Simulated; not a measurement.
Ge25H12 (slab)

```xyz
37
Lattice="8.1476 0.0000 0.0000 0.0000 8.1476 0.0000 0.0000 0.0000 29.3968" Properties=species:S:1:pos:R:3 pbc="T T T"
Ge    0.0000    0.6346   15.3663
Ge    0.0000    3.0752   14.5147
Ge    4.0738    1.0157   14.4888
Ge    4.0738    3.4394   15.3513
Ge    1.9000    0.0914   13.7207
Ge    2.1722    3.9855   13.7130
Ge    6.2476    0.0914   13.7207
Ge    5.9753    3.9855   13.7130
Ge    2.0362    2.0385   12.1083
Ge    2.0369    6.1141   12.3561
Ge    6.1113    2.0385   12.1083
Ge    6.1107    6.1141   12.3561
Ge    0.0000    2.0019   10.6993
Ge    0.0000    6.0809   10.8777
Ge    4.0738    2.0706   10.7013
Ge    4.0738    6.1424   10.8774
Ge    0.0000    8.0860    9.3561
Ge    0.0000    4.0824    9.3576
Ge    4.0738    8.1393    9.3570
Ge    4.0738    4.1350    9.3576
Ge    2.0369    0.0000    7.9604
Ge    2.0369    4.0738    7.9604
Ge    6.1107    0.0000    7.9604
Ge    6.1107    4.0738    7.9604
H     2.0369    1.2293    7.0000
H     2.0369    6.9183    7.0000
H     2.0369    5.3031    7.0000
H     2.0369    2.8445    7.0000
H     6.1107    1.2293    7.0000
H     6.1107    6.9183    7.0000
H     6.1107    5.3031    7.0000
H     6.1107    2.8445    7.0000
Ge    0.0000    3.9280   18.1990
H     0.0000    5.1904   19.0735
H     1.2540    3.9246   17.3047
H     6.8936    3.9246   17.3047
H     0.0000    2.6688   19.0753
```

Relaxed with some atoms or directions held in place (force components of up to 0.4 eV/Å remain).

Theory: DFT PBE, scalar-relativistic, plane waves, PAW.

What can the converged valence pseudo-density and electron localisation function tell about the bonding?

Answer. Ge–H (1.54 Å): ρ at the midpoint is about 1.1 e/Å³; the ELF climbs to about 1 towards the hydrogen.
Ge–Ge (2.47 Å): the density is about 0.5 e/Å³ at the midpoint; the ELF peaks at about 0.80 between the atoms; localised, covalent bonding.

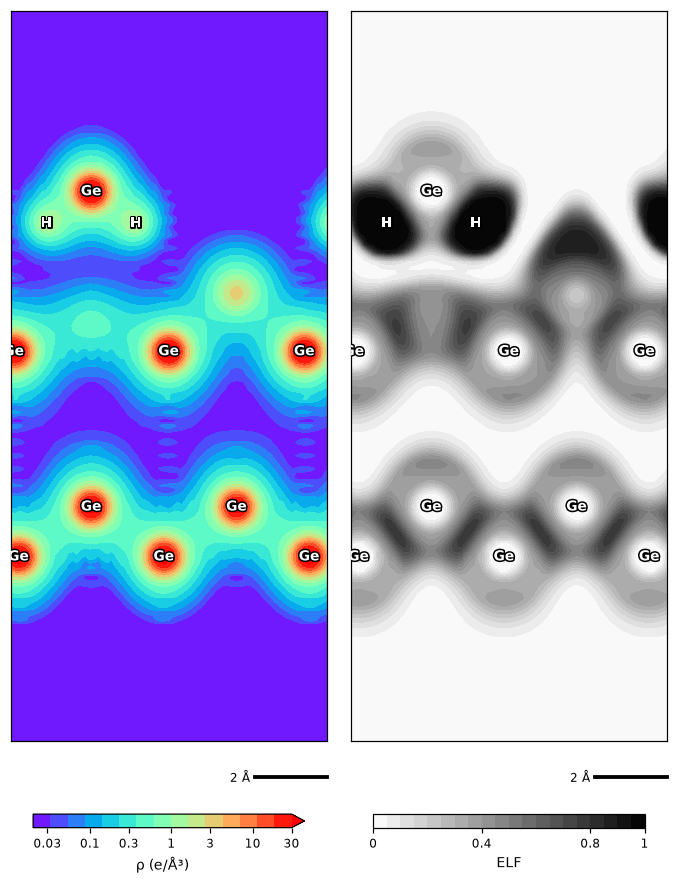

Computed valence pseudo-density and electron localisation function on the (010) plane of the calculation cell, a cut from vacuum to vacuum, in this order. Atoms just off the plane (Ge, 0.5 Å away) can leave unmarked features too.

In a PAW calculation such maps are meaningful between the atoms, not at the nuclei.

Run time: the PBE relaxation behind this (37 atoms in its input) needed 7.3 min of wall time on 12 threads of Intel Xeon 6975P-C (Granite Rapids), with a peak memory of 16 GiB. Launch command: `dft run input.yaml --threads 12 --pin off --max-ram 24576MiB --backend cpu --events-out ev --progress --plain --runs-dir out`. The host was shared with other jobs. The program was a development build.
